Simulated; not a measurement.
## K₂AgSb: single-point calculation

The run: single-point calculation of K₂AgSb (C222₁, 8 atoms in the cell). Method and program: DFT, r2SCAN, plane waves, PAW, Ueff = 8 eV on Ag d, no spin polarisation.

The structure is a generated one, with these elements put on the sites of a known structure type; it need not be a known phase. Figures and captions count atoms from 1; the log counts them from 0 in places.

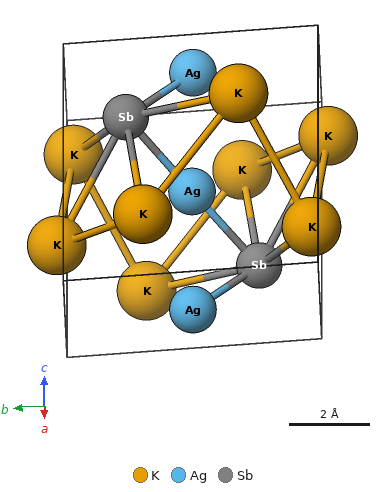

**Figure 1.** The structure (ball-and-stick view of the cell of the calculation, seen at an oblique angle).

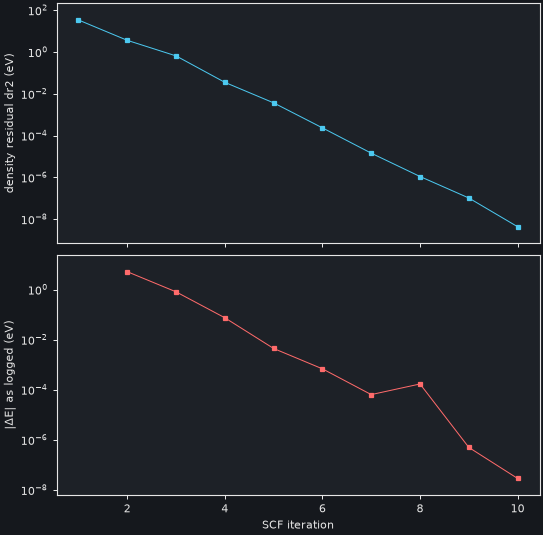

**Figure 2.** Convergence of the self-consistent field: density residual dr2 and size of the energy change against the SCF iteration. The residual falls at every step.

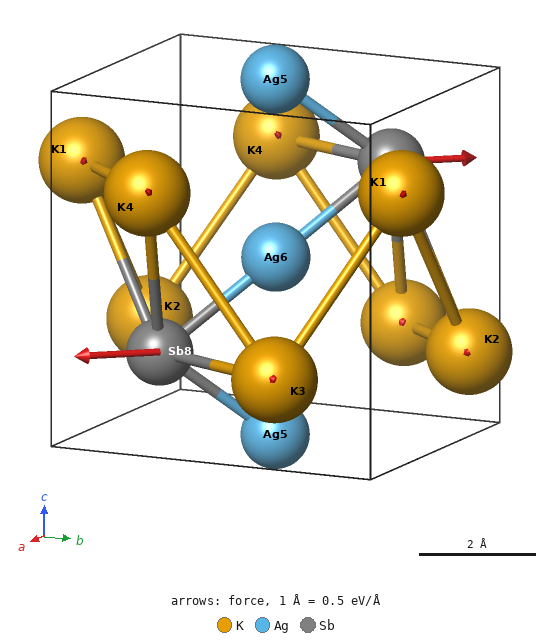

**Figure 3.** Forces on the atoms as red arrows (ball-and-stick view of the cell of the calculation, seen slightly off an axis; atoms are numbered from 1 in the order of the input); the smallest are left out. The largest act on Sb7, Sb8 (0.78 eV/Å). The geometry is not a stationary point of this energy.

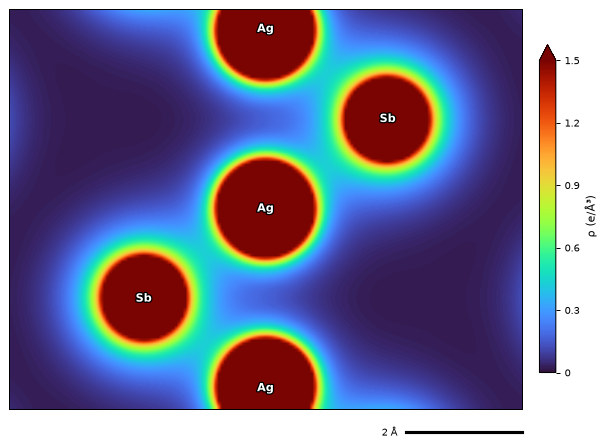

**Figure 4.** Valence charge density (pseudo) on the (010) plane of the conventional cell. The plane passes through Ag and Sb nuclei. Ag–Sb (2.62 Å): ρ at the midpoint is about 0.43 e/Å³. Away from the nuclei the density in this plane falls to 0.02 e/Å³ at its lowest. The fields are those of the smooth PAW valence density.

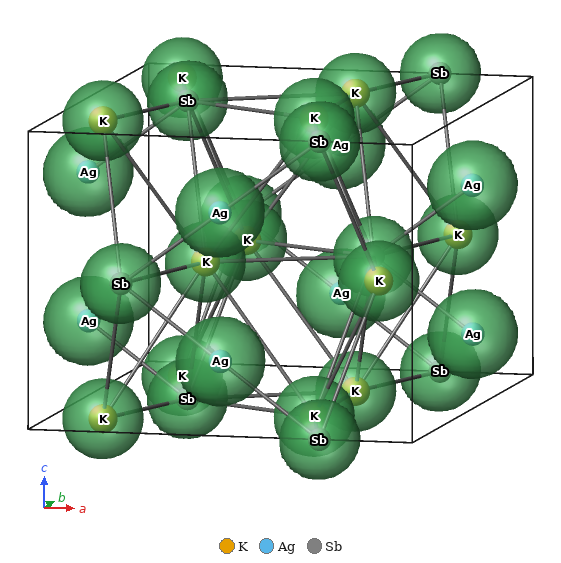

**Figure 5.** Isosurface of the valence charge density (pseudo) at 1 e/Å³ (green), seen slightly off an axis. Sticks mark near contacts. The outline is the cell set on symmetry axes. At this value the density breaks into separate islands; it holds about 70 % of the electrons treated as valence (semicore included). It is pinched off along the Ag–Sb (2.62 Å), K–Sb (3.53 Å), K–K (3.54 Å) and K–Sb (3.59 Å) contacts. On the grid the lowest density along these lines, outside the cores, is 0.43 e/Å³ (Ag–Sb, 2.62 Å), 0.08 e/Å³ (K–Sb, 3.53 Å), 0.02 e/Å³ (K–K, 3.54 Å) and 0.07 e/Å³ (K–Sb, 3.59 Å).

These pictures come from the run below.

## Input file
```yaml
crystal:
  lattice:
    - [5.16427, 4.081938, 0.0]
    - [5.16427, -4.081938, 0.0]
    - [0.0, 0.0, -6.20537]
  atoms:
    - { symbol: K, position: [0.6873, 0.9699, 0.753] }
    - { symbol: K, position: [0.3127, 0.0301, 0.253] }
    - { symbol: K, position: [0.9699, 0.6873, 0.247] }
    - { symbol: K, position: [0.0301, 0.3127, 0.747] }
    - { symbol: Ag, position: [0.4982, 0.4982, 0.0] }
    - { symbol: Ag, position: [0.5018, 0.5018, 0.5] }
    - { symbol: Sb, position: [0.2419, 0.7581, 0.75] }
    - { symbol: Sb, position: [0.7581, 0.2419, 0.25] }
  symmetry: { tolerance: 0.0003 }
kpoints:
  mp_grid: { grid: [3, 3, 3], shift: [0, 0, 0] }
magnetization:
  spin_polarized: false
scf:
  occupations: { method: fermi_dirac }
hamiltonian:
  pseudopotentials: { kind: paw }
  xc: r2scan
  hubbard: { sites: [{ species: Ag, l: d, u_eff: 8.0 }], double_counting: amf }
basis:
  ecutwfc: 500
output:
  forces: true
  stress: true
  eigenvalues: true
  write_density: true
  write_potential: true
  elf: true
  volumetric_format: npy
```

Command:
```bash
dft run input.yaml --threads 1 --pin off --max-ram 2560MiB --backend cpu --events-out ev --progress --plain --runs-dir out
```

## The program's output
```
K: projections on atomic orbitals take those of the free atom [Ne] 3s2 3p6 4s1, of charge +0.00 (hamiltonian.pseudopotentials.projection_atoms); the dataset's partial waves leave at most 2.3e-7 of an orbital's norm unspanned inside its sphere
Ag: projections on atomic orbitals take those of the free atom [Ar 3d10] 4s2 4p6 4d10 5s1, of charge +0.00 (hamiltonian.pseudopotentials.projection_atoms); the dataset's partial waves leave at most 1.2e-5 of an orbital's norm unspanned inside its sphere
Sb: projections on atomic orbitals take those of the free atom [Kr] 4d10 5s2 5p3, of charge +0.00 (hamiltonian.pseudopotentials.projection_atoms); the dataset's partial waves leave at most 3.6e-6 of an orbital's norm unspanned inside its sphere
Engine: dft, aarch64-unknown-linux-gnu
Pseudopotentials: kind: paw
Pseudopotential: K, paw, valence charge 9, recommended cutoff 500 eV (meta_gga), K.paw
Pseudopotential: Ag, paw, valence charge 19, recommended cutoff 500 eV (meta_gga), Ag.paw
Pseudopotential: Sb, paw, valence charge 15, recommended cutoff 500 eV (meta_gga), Sb.paw
Functional definition: r2SCAN
  parameter k0 = 0.174
  parameter k1 = 0.065
  parameter a1 = 4.9479
  exchange = r2scan_x(k0 = k0, k1 = k1, a1 = a1)
  correlation = r2scan_c
Crystal: 8 atoms, lattice volume = 261.621 Å³
Basis set: ecut = 500 eV, 6627 PW (Γ), exchange–correlation on 200×200×192 points (64 copies of the dense FFT grid, shifted against one another)
Bands: 63, of which v1, the nominal top of the filled ones, is band 52 counted from 1 (51 counted from 0)
Symmetry: 4 space group operations
Space group: C2221 (ITA 20), of the structure as read, at distance tolerance 1.9e-3 Å
k-points: 8 of 27 (time reversal used)
Non-local potential: K, projectors of the file, l = 0: 3, l = 1: 2, l = 2: 2
Non-local potential: Ag, projectors of the file, l = 0: 3, l = 1: 2, l = 2: 2, l = 3: 1
Non-local potential: Sb, projectors of the file, l = 0: 2, l = 1: 2, l = 2: 2, l = 3: 2
PAW form: soft (Blöchl's): semilocal exchange-correlation on the pseudo side does not see the compensation charge
PAW frozen core: K, regenerated for the run's functional (the file was generated under x = pbe(κ = 0.804, μ = 0.2195149727645171), c = pbe(β = 0.06672455060314922))
PAW frozen core: Ag, regenerated for the run's functional (the file was generated under x = pbe(κ = 0.804, μ = 0.2195149727645171), c = pbe(β = 0.06672455060314922))
PAW frozen core: Sb, regenerated for the run's functional (the file was generated under x = pbe(κ = 0.804, μ = 0.2195149727645171), c = pbe(β = 0.06672455060314922))
PAW one-centre angular grid: K, 302 points (default); XC on 160 Gauss nodes
PAW one-centre angular grid: Ag, 590 points (default); XC on 160 Gauss nodes
PAW one-centre angular grid: Sb, 590 points (default); XC on 160 Gauss nodes
Initial density: superposition of atomic densities (chi_scale 0.1, normalization cell, long waves of neutral atoms under a Hubbard term (reshape's long-wave potential 0.02 eV rms, cloud 3.48 Å wide))
Initial wavefunctions: pseudopotential atomic-orbital guess
Functional: x = r2scan, c = r2scan; τ floored in thin density (d = 2e-4 eV/Å³)
SCF iter   1: F=—  HF=-34386.054623 eV  |F-HF|=—  |Δ(HF+E_count)|=         —  Δρ=8.13e-2  dr2=3.41e1  dr2_τ=6.03e-1  ethr=3.10e-3  ⟨swp⟩=11.5  Hψ=2372  notcnv=0
preconditioner: auto → Kerker (q_TF=auto, 2.339 Å⁻¹)  [metal: Δε(μ)=0.171 eV  Ē_g=5.266 eV  σ=0.100 eV  W_gap=0.40  n_scr=60 (ndim 8)  ℏωp=13.8 eV  f_vac=0.000  D(μ)=1.72/eV (n_scr^D=6)]
SCF iter   2: F=—  HF=-34380.886484 eV  |F-HF|=—  |Δ(HF+E_count)|=    5.17e0  Δρ=2.58e-2  dr2=3.62e0  dr2_τ=3.01e-1  ethr=3.10e-3  ⟨swp⟩=4.0  Hψ=1227  notcnv=0
preconditioner: auto → Resta (q_TF=auto, 2.339 Å⁻¹)  ε∞=3.2  [insulator: Δε(μ)=1.726 eV  Ē_g=11.924 eV  σ=0.100 eV  W_gap=1.00  n_scr=60 (ndim 8)  ℏωp=17.8 eV  f_vac=0.000  D(μ)=0.00/eV (n_scr^D=0)  ε∞_Penn≈3.2]
SCF iter   3: F=—  HF=-34380.075897 eV  |F-HF|=—  |Δ(HF+E_count)|=   8.11e-1  Δρ=1.15e-2  dr2=6.50e-1  dr2_τ=2.80e-2  ethr=3.10e-3  ⟨swp⟩=3.0  Hψ=780  notcnv=0  defer=12
SCF iter   4: F=—  HF=-34380.001245 eV  |F-HF|=—  |Δ(HF+E_count)|=   7.47e-2  Δρ=3.20e-3  dr2=3.53e-2  dr2_τ=1.76e-3  ethr=6.25e-4  ⟨swp⟩=4.9  Hψ=1079  notcnv=0  defer=12
SCF iter   5: F=—  HF=-34380.005686 eV  |F-HF|=—  |Δ(HF+E_count)|=   4.44e-3  Δρ=7.88e-4  dr2=3.68e-3  dr2_τ=1.64e-4  ethr=3.39e-5  ⟨swp⟩=2.0  Hψ=803  notcnv=0  defer=12
SCF iter   6: F=—  HF=-34380.006370 eV  |F-HF|=—  |Δ(HF+E_count)|=   6.84e-4  Δρ=2.43e-4  dr2=2.34e-4  dr2_τ=9.32e-6  ethr=3.54e-6  ⟨swp⟩=2.0  Hψ=812  notcnv=0  defer=12
SCF iter   7: F=—  HF=-34380.006434 eV  |F-HF|=—  |Δ(HF+E_count)|=   6.40e-5  Δρ=7.37e-5  dr2=1.44e-5  dr2_τ=8.51e-7  ethr=2.25e-7  ⟨swp⟩=2.0  Hψ=813  notcnv=0  defer=12
SCF iter   8: F=—  HF=-34380.006605 eV  |F-HF|=—  |Δ(HF+E_count)|=   1.70e-4  Δρ=1.98e-5  dr2=1.10e-6  dr2_τ=9.10e-8  ethr=1.39e-8  ⟨swp⟩=2.0  Hψ=813  notcnv=0  defer=12
SCF iter   9: F=—  HF=-34380.006605 eV  |F-HF|=—  |Δ(HF+E_count)|=   4.98e-7  Δρ=5.05e-6  dr2=1.03e-7  dr2_τ=3.90e-9  ethr=9.62e-11  ⟨swp⟩=20.5  Hψ=4125  notcnv=0
SCF iter  10: F=-34380.006605 eV  HF=-34380.006605 eV  |F-HF|=3.06e-10  |Δ(HF+E_count)|=   2.87e-8  Δρ=1.16e-6  dr2=4.34e-9  dr2_τ=5.55e-10  ethr=9.62e-11  ⟨swp⟩=8.5  Hψ=2947  notcnv=0
SCF 1 converged in 10 iterations: F = -34380.006605 eV  dr2 = 4.34e-9
  greatest PAW one-centre occupation: 1.000 electrons in one spin orbital (limit 2), on the Ag atom at site 4 (counted from 0), in its partial waves of l = 1
SCF converged after 10 iterations
Free energy (F): -34380.006605 eV
Harris-Foulkes:  -34380.006605 eV  (|F-HF|=3.06e-10)
Internal energy: -34380.006289 eV  (E = F + TS)
E sigma→0 (E₀):  -34380.006447 eV
Entropy (-TS):   -0.000316 eV (-0.040 meV/atom)
Fermi energy:    6.961667 eV
--- Per-component energies (eV) ---
  E_band       = -1705.840040
  E_kinetic    = 2489.258360
  E_local      = -14350.590807  (includes V_loc(G=0)·N_el)
  E_nonlocal   = 940.884185
  E_hartree    = 6286.066841
  E_xc         = -1148.060166
  E_vxc        = -1478.770691  (∫ρ·V_xc dr)
  E_hubbard    = -0.027185  (on-site DFT+U / exact-exchange correction)
  E_vhub       = -0.054370  (the Hubbard potential's part of the band-sum identity)
  E_paw        = -20203.774157  (= ΣΔE_a)
  E_vpaw       = -1975.906726  (= ΣTr[D̂ρ^β])
  E_aug_tail   = 0.000113  (compensation charges beyond the density's cutoff)
  E_vtau       = 97.206339  (kinetic-family band-sum trace: ∫τ·v_τ [+ j·A + Jᵃ·Aᵃ] dr)
  E_ewald      = -8392.972184
  E_core_change = -0.791288  (= ΣΔE_core)
  E_smearing   = -0.000316  (= −TS)
  E_closure    = 0.000000  (closes the sum)
  Σ components = -34380.006605   (vs F -34380.006605, Δ=0.00e0)
DFT+U double counting: amf (around mean field; hamiltonian.hubbard.double_counting)
--- Forces (eV/Å), atoms counted from 1 ---
  atom   1  K      0.00578934    -0.04864866     0.02531524
  atom   2  K     -0.00578934     0.04864866     0.02531524
  atom   3  K      0.00578934     0.04864866    -0.02531524
  atom   4  K     -0.00578934    -0.04864866    -0.02531524
  atom   5  Ag     0.01784463     0.00000000     0.00000000
  atom   6  Ag    -0.01784463     0.00000000     0.00000000
  atom   7  Sb     0.00000000    -0.78062267     0.00000000
  atom   8  Sb     0.00000000     0.78062267     0.00000000
  max |Σ_I F_I| component: 6.94e-18 eV/Å
--- Stress (GPa, compression-positive) ---
        0.804820       0.000000       0.000000
        0.000000       2.744983       0.000000
        0.000000       0.000000       1.844251
  P = ⅓ Tr σ = 1.7980 GPa (17.980 kbar)
--- Band table (eV; the first three rows and the last of 8) ---
  k-point 0: bands = ["-87.8141", "-87.8120", "-50.5143", "-50.4981", "-50.3953", "-50.3899", "-50.3868", "-50.3695", "-25.7248", "-25.6949", "-25.6860", "-25.6835", "-21.8024", "-21.7931", "-21.7823", "-21.7790", "-21.7477", "-21.7470", "-21.7353", "-21.7330", "-21.7298", "-21.7294", "-8.6058", "-8.5719", "-8.5443", "-8.4898", "-8.4775", "-8.4489", "-8.4427", "-8.4272", "-8.3820", "-8.3486", "-8.3167", "-8.3097", "-2.7803", "-1.8153", "1.2361", "1.6135", "1.7570", "1.8630", "2.0272", "2.1759", "2.2167", "2.4682", "2.5810", "2.6580", "3.9542", "5.4559", "5.5629", "5.5735", "5.5804", "6.0287", "7.5849", "7.9922", "8.1462", "9.2442", "9.7995", "10.4340", "11.0749", "11.5762", "11.7191", "11.8238", "12.1550"]
  k-point 1: bands = ["-87.8135", "-87.8125", "-50.5098", "-50.5017", "-50.3894", "-50.3890", "-50.3876", "-50.3764", "-25.7173", "-25.7024", "-25.6853", "-25.6841", "-21.8002", "-21.7957", "-21.7813", "-21.7797", "-21.7475", "-21.7471", "-21.7347", "-21.7336", "-21.7296", "-21.7294", "-8.5852", "-8.5669", "-8.5418", "-8.5384", "-8.5123", "-8.4646", "-8.4067", "-8.4049", "-8.3870", "-8.3699", "-8.3025", "-8.2969", "-2.5414", "-2.0607", "1.5643", "1.7728", "1.9418", "2.0556", "2.0654", "2.1155", "2.2233", "2.2982", "2.3598", "2.3928", "3.8699", "4.3542", "5.3037", "5.5108", "5.7473", "6.0397", "8.3961", "8.8375", "9.1586", "9.1953", "10.3279", "10.3876", "10.6306", "10.7236", "11.0651", "11.4503", "11.9456"]
  k-point 2: bands = ["-87.8141", "-87.8120", "-50.5143", "-50.4981", "-50.3953", "-50.3899", "-50.3868", "-50.3695", "-25.7200", "-25.7013", "-25.6897", "-25.6781", "-21.8020", "-21.7935", "-21.7822", "-21.7791", "-21.7477", "-21.7470", "-21.7351", "-21.7332", "-21.7298", "-21.7294", "-8.5804", "-8.5771", "-8.5372", "-8.5094", "-8.4955", "-8.4682", "-8.4500", "-8.3942", "-8.3856", "-8.3528", "-8.3175", "-8.3076", "-2.6745", "-1.9024", "1.2717", "1.6114", "1.7644", "1.9021", "2.0243", "2.1759", "2.3088", "2.4701", "2.5814", "2.6547", "3.9986", "4.8648", "5.3257", "5.3451", "5.7120", "5.8699", "7.9476", "8.2654", "9.4418", "9.5950", "9.8479", "10.4303", "10.7057", "11.0742", "11.2314", "11.6475", "11.9277"]
  k-point 7: bands = ["-87.8135", "-87.8125", "-50.5098", "-50.5017", "-50.3894", "-50.3890", "-50.3876", "-50.3764", "-25.7111", "-25.7036", "-25.6935", "-25.6808", "-21.8001", "-21.7959", "-21.7812", "-21.7796", "-21.7476", "-21.7472", "-21.7346", "-21.7337", "-21.7296", "-21.7294", "-8.6132", "-8.5757", "-8.5492", "-8.5259", "-8.5174", "-8.4569", "-8.4133", "-8.4041", "-8.3678", "-8.3627", "-8.3128", "-8.2937", "-2.4301", "-2.0737", "1.5886", "1.7732", "1.9014", "2.0575", "2.0645", "2.1148", "2.2808", "2.2852", "2.3545", "2.3920", "3.7656", "4.2018", "5.1251", "5.4937", "5.8929", "5.9119", "8.7429", "8.8633", "8.9321", "9.4067", "9.8853", "10.4705", "10.9427", "11.2645", "11.5381", "11.8171", "11.9430"]
Occupation matrices written to [file]
```

## File rho_z.tsv
```
# z_ang	rho[e/angstrom^3]
# format = dft-planar-average/11
# lattice	5.164270000	4.081938000	0.000000000
# lattice	5.164270000	-4.081938000	0.000000000
# lattice	0.000000000	0.000000000	-6.205370000
# sites	8
# site	19	8.558228244	-1.153555679	-4.672643610
# site	19	1.770311756	1.153555679	-1.569958610
# site	19	8.558228244	1.153555679	-1.532726390
# site	19	1.770311756	-1.153555679	-4.635411390
# site	47	5.145678628	0.000000000	0.000000000
# site	47	5.182861372	0.000000000	-3.102685000
# site	51	5.164270000	-2.107096396	-4.654027500
# site	51	5.164270000	2.107096396	-1.551342500
0.000000	4.901595e-1
0.129279	4.662250e-1
0.258557	4.035030e-1
0.387836	3.243634e-1
0.517114	2.541051e-1
0.646393	2.129600e-1
0.775671	2.125288e-1
0.904950	2.559854e-1
1.034228	3.396830e-1
1.163507	4.534541e-1
1.292785	5.757114e-1
1.422064	6.721394e-1
1.551343	7.090326e-1
1.680621	6.721394e-1
1.809900	5.757114e-1
1.939178	4.534541e-1
2.068457	3.396830e-1
2.197735	2.559854e-1
2.327014	2.125288e-1
2.456292	2.129600e-1
2.585571	2.541051e-1
2.714849	3.243634e-1
2.844128	4.035030e-1
2.973406	4.662250e-1
3.102685	4.901595e-1
3.231964	4.662250e-1
3.361242	4.035030e-1
3.490521	3.243634e-1
3.619799	2.541051e-1
3.749078	2.129600e-1
3.878356	2.125288e-1
4.007635	2.559854e-1
4.136913	3.396830e-1
4.266192	4.534541e-1
4.395470	5.757114e-1
4.524749	6.721394e-1
4.654027	7.090326e-1
4.783306	6.721394e-1
4.912585	5.757114e-1
5.041863	4.534541e-1
5.171142	3.396830e-1
5.300420	2.559854e-1
5.429699	2.125288e-1
5.558977	2.129600e-1
5.688256	2.541051e-1
5.817534	3.243634e-1
5.946813	4.035030e-1
6.076091	4.662250e-1
```

## Summary

| quantity | value |
| --- | --- |
| outcome | converged |
| space group (tolerance 0.01 Å) | C222₁ (20) |
| electrons treated | 104 |
| free energy | −34380.0066 eV |
| Fermi energy | 6.962 eV |
| pressure | 1.80 GPa |
| largest force (length of the vector) | 0.781 eV/Å |
| hardware | 1 thread of Arm Neoverse V2, 24 GiB of memory available, shared host |
| wall time | 43 s |
| peak memory | 1 GiB |

## Notes

Settings noted for this run: hamiltonian.hubbard set to {"sites": [{"species": "Ag", "l": "d", "u_eff": 8.0}], "double_counting": "amf"}.
